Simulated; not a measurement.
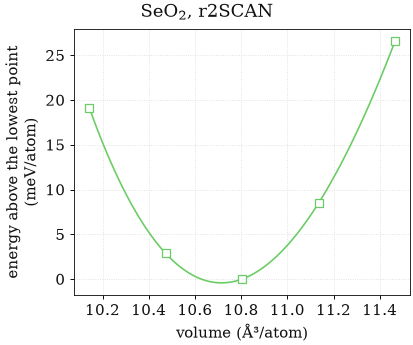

**Figure.** Energy above the lowest point against volume for SeO₂, space group Fm-3m (No. 225) (one of a set of cubic test structures, which need not be the stable phase).

A third-order Birch–Murnaghan fit gives V0 = 10.71 Å³/atom, B0 = 186 GPa and B′ = 4.4. The energy above the lowest point is 19.1 meV/atom at volume 10.14 Å³/atom and 26.5 meV/atom at 11.47 Å³/atom; the lowest computed point is at volume 10.80 Å³/atom (0.0 meV/atom), and no other minimum shows among the points.

Computed with a development build: equation of state of a cubic crystal from periodic Kohn-Sham density functional theory without spin, third-order Birch-Murnaghan fit to the free energies; pressure corrected for the finite basis. Level: r2SCAN.

structure type fluorite; atoms in cell 3; space group number 225; lattice centring face-centred primitive; k mesh 12×12×12; occupation method Fermi–Dirac; occupation width 0.1 eV; wave cutoff 1050 eV; datasets hand-made PAW; density tolerance 1e−09 eV; bands 18; density cutoff ratio 6; search for lower states default; xc grid level 2.

Note: cubic model structure, not the ambient form.
